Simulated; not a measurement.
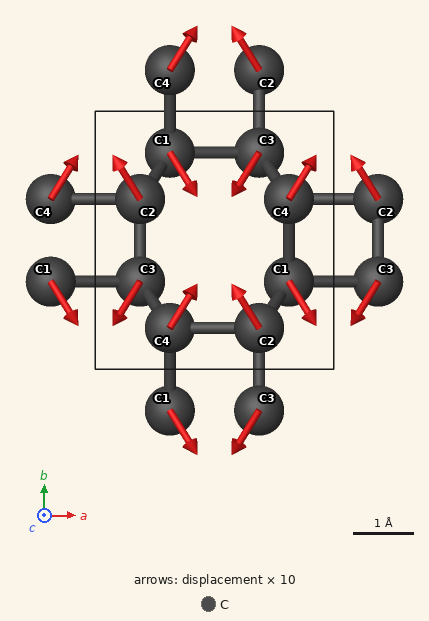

This is a relaxation of crystalline C (a generated structure, set up in C222_1) (coarse preliminary run). The starting structure is drawn; red arrows show the displacements (the part carried along by the change of the cell is left out), magnified 10 times.

Style: ball-and-stick. Shown: the conventional cell (2 times the calculation's cell), along the c axis. Lengths and directions refer to the drawn axes.

The calculation used DFT PBE, scalar-relativistic, plane waves, PAW. Set-up: plane-wave cutoff 420 eV; k-point mesh 6 × 6 × 8; occupations gaussian; smearing width 0.1 eV; no spin polarisation; cell and atoms relaxed; force threshold 0.04 eV/Å; at most 70 steps.

Q: What happened in the run?

A: The largest moves relative to the cell, 0.090 Å, are those of C1, C2, C3 and C4. C4 goes along [1 2 −1]. The volume changes by +18.0 %, with a 3.973 → 4.391 Å (+10.5 %), b 4.302 → 4.393 Å (+2.1 %), c 2.345 → 2.452 Å (+4.6 %). Near-neighbour distances that change, for instance: C1–C4 1.516 → 1.673 Å, C1–C3 1.586 → 1.672 Å, C1–C2 1.489 → 1.524 Å. Bond angles that change, for instance: C1–C2–C3 143.1° → 133.3°, C1–C2–C4 125.6° → 133.3°, C1–C2–C1 103.8° → 107.1°. The space group (tolerance 0.01 Å) goes from C222_1 (No. 20) to P4_322 (No. 95). The energy falls by 1.264 eV per cell of the calculation in 6 accepted moves (9 points after the start). The largest force component goes from 2.4 to 0.00028 eV/Å. Pressure: 80.14 GPa at the start and −0.01 GPa at the end. The line search rejected the trial step at point 3 of the run, counted from 0. At 2 points the geometry stayed and the basis and grid were re-selected for the new cell (energy shift of 47.0 meV per cell of the calculation at most each time). Cost: 21 s on 1 thread of Arm Neoverse V1, with other jobs on the host, peak memory 0.29 GiB.
